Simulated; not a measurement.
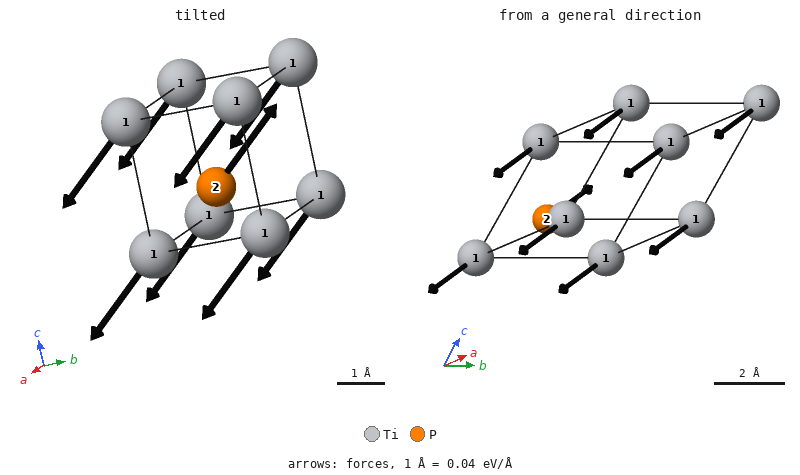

This spheres-only model is shown slightly off an axis and from a general direction. Atoms at the boundary of the simulation cell (the box) are drawn once for each face, edge or corner they touch. The arrows are the computed forces on the atoms.

System: TiP. Method used: unnamed code, DFT, PAW plane waves, PBE+U. It ran with a kinetic-energy cutoff of 420 eV, a 7×7×7 k-point grid, Fermi-Dirac smearing of 0.1 eV, U_eff = 3.51 eV on Ti d, collinear spins.

Q: Are the atoms in equilibrium?

A: No. The atoms still feel forces of up to about 0.079 eV/Å, above a usual threshold of 0.01 to 0.03 eV/Å.

Q: Identify the atom with the maximum force.

A: Ti1 and P2, about 0.079 eV/Å.

This is a generated cell, made by putting these elements into a known structure type (the compound may or may not exist in this form), not relaxed. It was run through an electronic-structure code as a DFT input.

The run behind this (2 atoms in its input) took 2 min of wall time on one thread (processor not recorded). The program was a development build.
